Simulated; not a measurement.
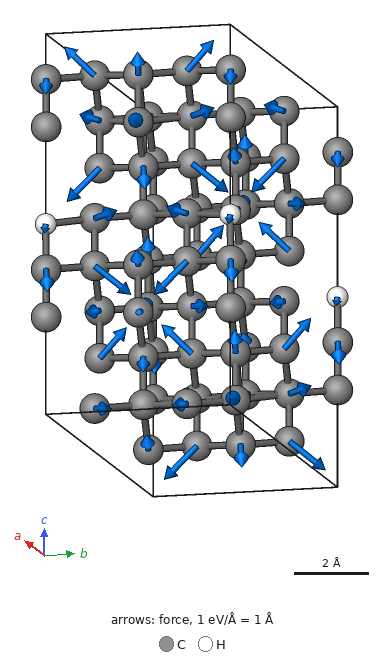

Starting geometry of a defect cell of composition HC16 (cell charge +1) with the computed forces as blue arrows. A ball-and-stick model of the conventional cell (3 times the calculation's cell) (origin shifted), seen from a free direction. Lengths and directions refer to the drawn axes.

It is an interstitial H in diamond C. The run was meant to prepare an end point of a later path (interstitial hop) calculation, from a guessed geometry; whether the relaxed structure still is that end point isn't judged here.

Computed with DFT PBE, scalar-relativistic, plane waves, PAW.

The input:
```yaml
crystal:
  lattice:
    - [0.0, 3.57, 3.57]
    - [3.57, 0.0, 3.57]
    - [3.57, 3.57, 0.0]
  atoms:
    - { symbol: C, position: [0.0, 0.0, 0.0] }
    - { symbol: C, position: [0.125, 0.125, 0.125] }
    - { symbol: C, position: [0.0, 0.0, 0.5] }
    - { symbol: C, position: [0.125, 0.125, 0.625] }
    - { symbol: C, position: [0.0, 0.5, 0.0] }
    - { symbol: C, position: [0.125, 0.625, 0.125] }
    - { symbol: C, position: [0.0, 0.5, 0.5] }
    - { symbol: C, position: [0.125, 0.625, 0.625] }
    - { symbol: C, position: [0.5, 0.0, 0.0] }
    - { symbol: C, position: [0.625, 0.125, 0.125] }
    - { symbol: C, position: [0.5, 0.0, 0.5] }
    - { symbol: C, position: [0.625, 0.125, 0.625] }
    - { symbol: C, position: [0.5, 0.5, 0.0] }
    - { symbol: C, position: [0.625, 0.625, 0.125] }
    - { symbol: C, position: [0.5, 0.5, 0.5] }
    - { symbol: C, position: [0.625, 0.625, 0.625] }
    - { symbol: H, position: [0.26249066, 0.246169, 0.74048741] }
total_charge: 1
basis:
  ecutwfc: 420.0
kpoints:
  mp_grid: { grid: [3, 3, 3] }
hamiltonian:
  xc: pbe
scf:
  occupations: { method: gaussian, width: 0.05 }
  lower_state_search: "off"
relax:
  f_tol: 0.03
  max_steps: 60
  adjacent_minimum: "off"
output:
  write_density: true
  write_potential: true
  elf: true
  volumetric_format: npy
```

Run as
```bash
dft run input.yaml --threads 1 --pin off --max-ram 3072MiB --backend cpu --events-out ev --progress --plain --runs-dir out
```

Is this structure relaxed? If not, where do the atoms go?

Answer. It isn't relaxed: the largest force vector, on C11, is 1.31 eV/Å. The final displacements have little in common with the starting forces (cosine between the two patterns 0.17). The atom that moves furthest is H17 (0.81 Å roughly along [−2 −2 −1]). By element the largest moves are H 0.81 Å, C 0.15 Å. The cell doesn't change. Some distances before and after: C2–H17 1.586 → 2.353 Å, C11–H17 1.738 → 1.186 Å, C8–H17 1.563 → 1.931 Å, C12–H17 1.495 → 1.186 Å. Bond angles that change, for instance: C11–C16–C15 109.5° → 102.5°, C12–C11–C16 109.5° → 103.7°, C10–C11–C16 109.5° → 115.1°. After 8 geometry steps the energy has fallen by 0.931 eV per cell of the calculation. The largest force component goes from 1.3 to 0.026 eV/Å. Cost: 47 s on 1 thread of Arm Neoverse V2 (shared host), peak memory 0.34 GiB.

Limits of the set-up: the periodic images lie only 5.0 Å apart, so the values are limited by the cell's size; the cell is charged, on a uniform background, and energies carry no finite-size correction.
